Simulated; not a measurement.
The compound is CsCl (space group P6_3/mmc, No. 194), taken as the geometry relaxed with the program, DFT, PBE, PAW with the program's default frozen-core files, scalar-relativistic; the starting structure was generated, so it need not be a known form of this composition.

```cif
data_structure
_symmetry_space_group_name_H-M 'P 1'
_symmetry_Int_Tables_number 1
_cell_length_a 5.9662
_cell_length_b 5.9662
_cell_length_c 7.0168
_cell_angle_alpha 90.000
_cell_angle_beta 90.000
_cell_angle_gamma 120.000
_cell_volume 216.30
loop_
_atom_site_label
_atom_site_type_symbol
_atom_site_fract_x
_atom_site_fract_y
_atom_site_fract_z
_atom_site_occupancy
Cs1 Cs 0.33333 0.66667 0.75000 1
Cs2 Cs 0.66667 0.33333 0.25000 1
Cl1 Cl 0.33333 0.66667 0.25000 1
Cl2 Cl 0.66667 0.33333 0.75000 1
```

Bonds are taken as Cl–Cs below 3.9 Å; no other contact counts. Atoms with one bond or none are removed and atoms with two bonds are replaced by edges, until no such atom is left.

Derive the underlying net.

The result is a uninodal 5-connected, three-periodic net: Cs and Cl are 5-connected nodes. It is the bnn net, known from eclipsed honeycomb layers linked along c. It is a single net, without interpenetration.

```
     node  links  point symbol  coordination sequence
Cs and Cl      5         4⁶·6⁴      5 14 29 50 77 110
```

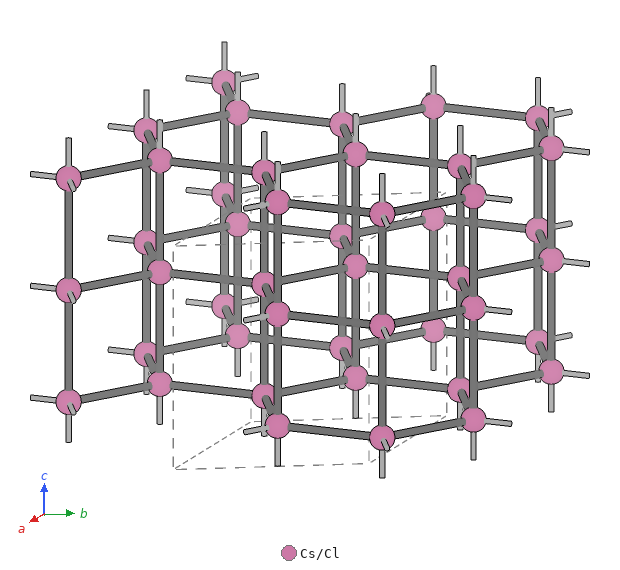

Nodes are coloured by topological kind. Short stubs are edges that leave the cut-out.

Cost: the run behind this (4 atoms in its input) took 2 min of wall time on one thread (processor not recorded). The program was a development build.
